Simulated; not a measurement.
Consider Si3N4.

```yaml
crystal:
  lattice:
    - [7.75224, 0.00000, 0.00000]
    - [-3.87612, 6.71364, 0.00000]
    - [0.00000, 0.00000, 5.61885]
  atoms:
    - { symbol: Si, position: [0.08228, 0.57049, 0.19559] }
    - { symbol: Si, position: [0.48820, 0.91772, 0.19559] }
    - { symbol: Si, position: [0.91412, 0.16769, 0.98924] }
    - { symbol: Si, position: [0.57049, 0.08228, 0.69559] }
    - { symbol: Si, position: [0.08588, 0.25357, 0.48924] }
    - { symbol: Si, position: [0.16769, 0.91412, 0.48924] }
    - { symbol: Si, position: [0.42951, 0.51180, 0.19559] }
    - { symbol: Si, position: [0.74643, 0.83231, 0.48924] }
    - { symbol: Si, position: [0.91772, 0.48820, 0.69559] }
    - { symbol: Si, position: [0.51180, 0.42951, 0.69559] }
    - { symbol: Si, position: [0.83231, 0.74643, 0.98924] }
    - { symbol: Si, position: [0.25357, 0.08588, 0.98924] }
    - { symbol: N, position: [0.34407, 0.38975, 0.46855] }
    - { symbol: N, position: [0.04568, 0.65593, 0.46855] }
    - { symbol: N, position: [0.38975, 0.34407, 0.96855] }
    - { symbol: N, position: [0.61025, 0.95432, 0.46855] }
    - { symbol: N, position: [0.00000, 0.00000, 0.99034] }
    - { symbol: N, position: [0.99781, 0.31639, 0.73631] }
    - { symbol: N, position: [0.00000, 0.00000, 0.49034] }
    - { symbol: N, position: [0.66667, 0.33333, 0.63672] }
    - { symbol: N, position: [0.68142, 0.68361, 0.23631] }
    - { symbol: N, position: [0.65593, 0.04568, 0.96855] }
    - { symbol: N, position: [0.95432, 0.61025, 0.96855] }
    - { symbol: N, position: [0.33333, 0.66667, 0.13672] }
    - { symbol: N, position: [0.00219, 0.31858, 0.23631] }
    - { symbol: N, position: [0.31858, 0.00219, 0.73631] }
    - { symbol: N, position: [0.68361, 0.68142, 0.73631] }
    - { symbol: N, position: [0.31639, 0.99781, 0.23631] }
```

Space group P31c; a cell that goes back to a database of computed crystals (as listed there, or changed since), not necessarily the ambient phase.

These are results of an electronic-structure code, DFT, r2SCAN, plane-wave PAW, default files, scalar-relativistic, not measurements.

Question: Predict the valence pseudo-density and electron localisation function between the atoms.

Answer: Si–N (1.73 Å): ρ at the midpoint is about 1.1 e/Å³; the ELF peaks at about 0.90 between the atoms (a shared but strongly polarised pair).

Question: Does the calculation make it a metal, or give it a gap?

Answer: It is gapped, with a Kohn–Sham gap of 5.3 eV at the computed k-points (the band edges may lie off the mesh, which would make the gap smaller).

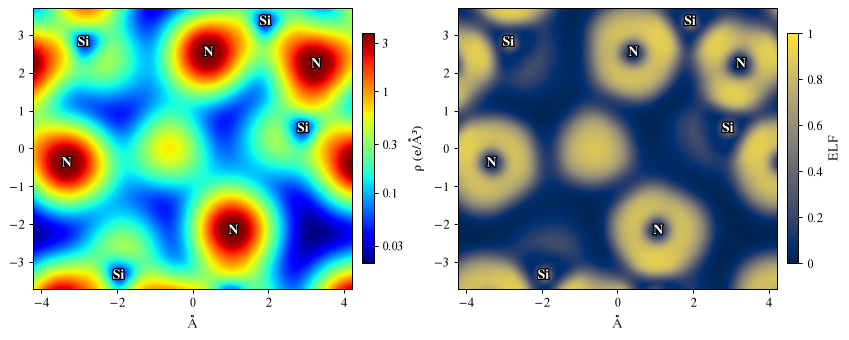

Computed valence pseudo-density and electron localisation function on the (001) plane of the conventional cell, in this order. Atoms just off the plane (N, 0.8 Å away) can leave unmarked features too.

Core electrons are frozen (PAW), and the valence fields are smoothed inside the atomic spheres.

The run behind this (28 atoms in its input) took 64 s of wall time on 4 threads of Arm Neoverse N1, with a peak memory of 1.5 GiB. The command was `dft run input.yaml --threads 4 --pin off --max-ram 8192MiB --backend cpu --events-out ev --progress --plain --runs-dir out`. The host was shared, and the program was a development build.
